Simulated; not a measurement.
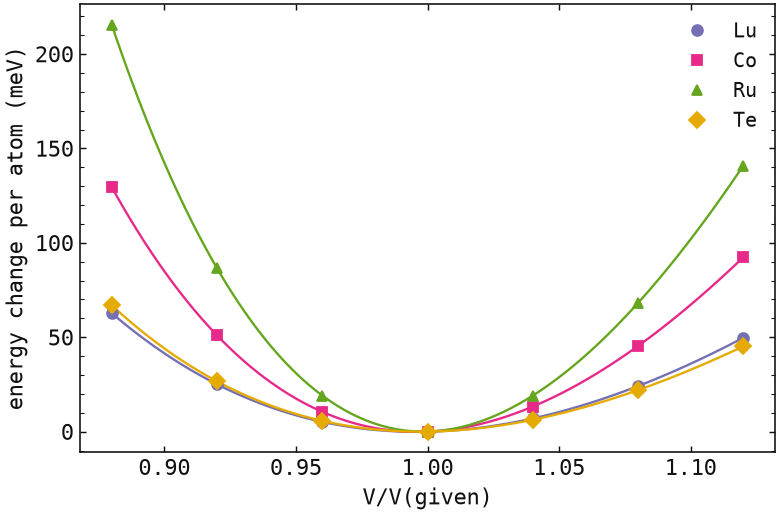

**Figure.** Energy change per atom against V/V(given), with one curve for each element, for Co, Lu, Ru and Te (all in space group Fm-3m (No. 225)).

Settings that differ: Lu: k mesh 12×12×12; Co: k mesh 17×17×17; Ru: k mesh 16×16×16; Te: k mesh 12×12×12; V(given) differs: Lu 29.69 Å³/atom, Co 10.80 Å³/atom, Ru 14.51 Å³/atom, Te 32.02 Å³/atom.

The fitted equilibrium volumes, smallest first, are Co 10.76, Ru 14.49, Lu 29.56, Te 31.94 Å³/atom. The fitted bulk moduli, smallest first, are Te 38, Lu 42, Co 223, Ru 264 GPa.

Method: plane-wave DFT, scalar-relativistic PAW made under PBE with cores redone for the functional, no dispersion; the given relaxed cell is scaled uniformly, energy at zero smearing counts from the unscaled cell, pressure at the given Fermi-Dirac smearing is positive in compression. Level: BLYP, no spin polarisation.

wave cutoff 420 eV; smearing width 0.1 eV.

Limits of the calculation: held non-magnetic: a magnetic state may lie lower (Co).

Cost: 28 timed runs behind this (BLYP equation of state) needed 0.48 to 2.4 s of wall time each (median 1.1 s), on 2 threads of AMD EPYC 9R45 (Zen 5) or Intel Xeon 6975P-C (Granite Rapids), where recorded. Some hosts were shared, and the program was a development build.
